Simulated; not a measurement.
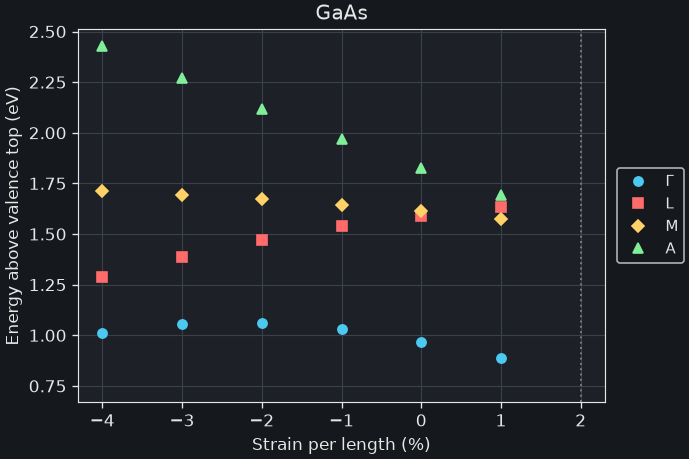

Lowest conduction level at each named k point, counted from the valence-band top at Γ. The names follow the standardised cell of this lattice; in reduced coordinates of the cell that was run, L is (0.5, 0, 0.5), M is (0.5, 0, 0) and A is (0, 0, 0.5). One run is left out (dotted line).

System: wurtzite GaAs, space group P6_3mc (No. 186), 4 atoms in the cell, relaxed with r2SCAN; unstrained, a = 3.994 Å, c = 6.585 Å (hexagonal axes). The cell is strained biaxially in the xy plane; the length along z and the atoms are relaxed again with r2SCAN. Points keep the names and reduced coordinates of the unstrained primitive cell. Computed with an electronic-structure code: r2SCAN, built-in PAW set, no spin polarisation, no spin-orbit coupling, 12×12×4 k mesh, 500 eV cutoff.

| strain | Γ (eV) | L (eV) | M (eV) | A (eV) |
| --- | --- | --- | --- | --- |
| −4 % | 1.01 | 1.29 | 1.71 | 2.43 |
| −3 % | 1.05 | 1.39 | 1.69 | 2.27 |
| −2 % | 1.06 | 1.47 | 1.67 | 2.12 |
| −1 % | 1.03 | 1.54 | 1.64 | 1.97 |
| 0 % | 0.97 | 1.59 | 1.61 | 1.83 |
| +1 % | 0.89 | 1.63 | 1.58 | 1.69 |

**Fill in the row for +2 %.**

Fits through the other points give 0.76 eV at Γ (a parabola), 1.65 eV at L (a parabola), 1.56 eV at M (a straight line) and 1.53 eV at A (a straight line). The run itself gives 0.75, 1.66, 1.54 and 1.57 eV, within 0.04 eV of the estimates.

**Which of these conduction levels is lowest, and does that change?**

The lowest is the one at Γ, over the whole range, so among these points the gap stays direct.

**How fast do the levels move with strain?**

Straight lines through the points have slopes of +61 at L, −29 at M and −144 at A (meV for each 1 % of strain). The points bend away from straight lines by up to 0.04 eV, so these are means over the range. No slope is given for Γ, where the curve bends too much.

Spin-orbit coupling is left out, which matters for As. The PAW data sets were made with another functional. LDA, GGA and most meta-GGA functionals understate gaps. The usual form of GaAs is zincblende.

Time and hardware: 7 timed runs behind this (r2SCAN single point; inputs of 4 atoms) took 13 to 17 s of wall time each (median 15 s), on 2 to 4 threads of AMD EPYC 7R13 (Zen 3) or Arm Neoverse V1. Launch command of the longest: `dft run input.yaml --threads 2 --pin off --max-ram 29491MiB --backend cpu --events-out ev --progress --plain --runs-dir out`. The hosts were shared, so the times are rough. The program was a development build.
